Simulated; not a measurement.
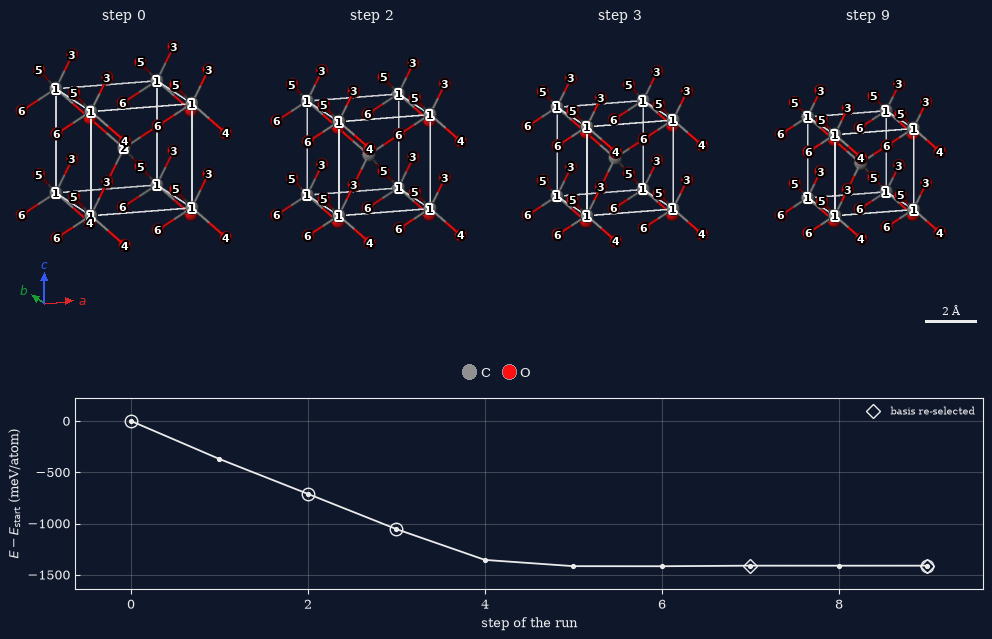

Frames of a relaxation of a crystal of CO2 (built on the cuprite_224 type) (coarse preliminary run), marked on the history of the run. The picture is a ball-and-stick view of the cell of the calculation, seen slightly off an axis.

Case: anti-cuprite type (Pn-3m, No. 224).

Theory: DFT PBE, scalar-relativistic, plane waves, PAW.

Input
```yaml
crystal:
  lattice:
    - [4.2543311141, 0.0, 0.0]
    - [0.0, 4.2543311141, 0.0]
    - [0.0, 0.0, 4.2543311141]
  atoms:
    - { symbol: C, position: [0.0, 0.0, 0.0] }
    - { symbol: C, position: [0.5, 0.5, 0.5] }
    - { symbol: O, position: [0.25, 0.25, 0.25], spin: 0.62 }
    - { symbol: O, position: [0.25, 0.75, 0.75], spin: 0.62 }
    - { symbol: O, position: [0.75, 0.75, 0.25], spin: 0.62 }
    - { symbol: O, position: [0.75, 0.25, 0.75], spin: 0.62 }
basis:
  ecutwfc: 420
kpoints:
  mp_grid: { grid: [4, 4, 4] }
hamiltonian:
  xc: pbe
scf:
  occupations: { method: gaussian, width: 0.1 }
  lower_state_search: "off"
output:
  forces: true
  stress: true
  eigenvalues: true
  populations: true
magnetization:
  spin_polarized: true
relax:
  adjacent_minimum: "off"
  f_tol: 0.04
  max_steps: 70
  cell: { stress_tol: 0.4 }
```

Command:
```bash
dft run input.yaml --threads 1 --pin off --max-ram 2560MiB --backend cpu --events-out ev --progress --plain --runs-dir out
```

**What happens along the run?**

The energy falls by 1411 meV per atom in 7 accepted moves (9 points after the start). All forces vanish by symmetry, so only the cell relaxes. The pressure goes from −28.48 to 0.01 GPa. The SCF was repeated twice at an unchanged geometry on a basis and grid sized afresh for the cell, which shifted the energy by 5.5 meV per atom at most. The atoms keep their places relative to the cell (all moves are under 0.005 Å). The volume changes by −52.9 %, with a = b = c 4.254 → 3.310 Å (−22.2 %). Among the contacts that change: C1–O3 1.842 → 1.433 Å. The space group stays Pn-3m (No. 224). The program noted that the starting moments weren't kept. The run took 14 s on 1 thread of Intel(R) Xeon(R) 6975P-C (Granite Rapids) (shared host), peak memory 0.35 GiB. From step 0 to 2: volume −26.5 %, energy −711 meV per atom. From step 2 to 3: volume −15.3 %, energy −344 meV per atom. From step 3 to 9: volume −24.3 %, energy −356 meV per atom.
